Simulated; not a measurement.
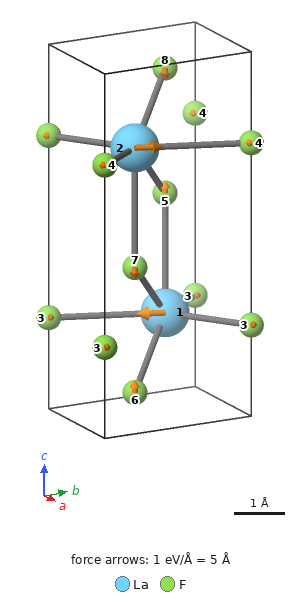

A changed version of crystalline LaF3 (built on the LaF3 type), with the computed forces as orange arrows. Besides, the cell is strained by −2.0 % along a and none across it (volume −2.0 %). Style: ball-and-stick. Shown: the cell of the calculation, slightly off an axis.

Computed with DFT PBE, scalar-relativistic, plane waves, PAW. Settings: plane-wave cutoff 420 eV; k-point mesh 8 × 8 × 4; occupations gaussian; smearing width 0.05 eV; no spin polarisation.

Question: Where do the forces point?

Answer: The atoms keep their fractional coordinates. No relaxation follows. It costs 3.4 meV per atom. Pressure: 0.0 GPa before, 2.4 GPa after. The principal stresses (compression positive) are 4.0 GPa along a, 1.9 GPa along [1 2 0], 1.2 GPa along c. The largest forces, 0.12 eV/Å, act on La1 and La2; on La1 it points along [−1 −2 0]. The gap on the k-mesh: 5.81 eV before, 5.92 eV after. Near-neighbour distances before and after: F–La 2.424 → 2.387 to 2.426 Å, F–La 2.735 → 2.703 to 2.735 Å. The space group (tolerance 0.01 Å) goes from P6_3/mmc (No. 194) to Cmcm (No. 63).

Wall times with 8 atoms in the input: PBE single point, 1.3 s; PBE cell relaxation, 7.4 s. They ran on 4 threads of AMD EPYC 9B45 (Zen 5). Launch command: `dft run input.yaml --threads 4 --pin off --max-ram 8192MiB --backend cpu --events-out ev --progress --plain --runs-dir out`. Each time covers all that its run computed. The hosts were shared, and the program was a development build.
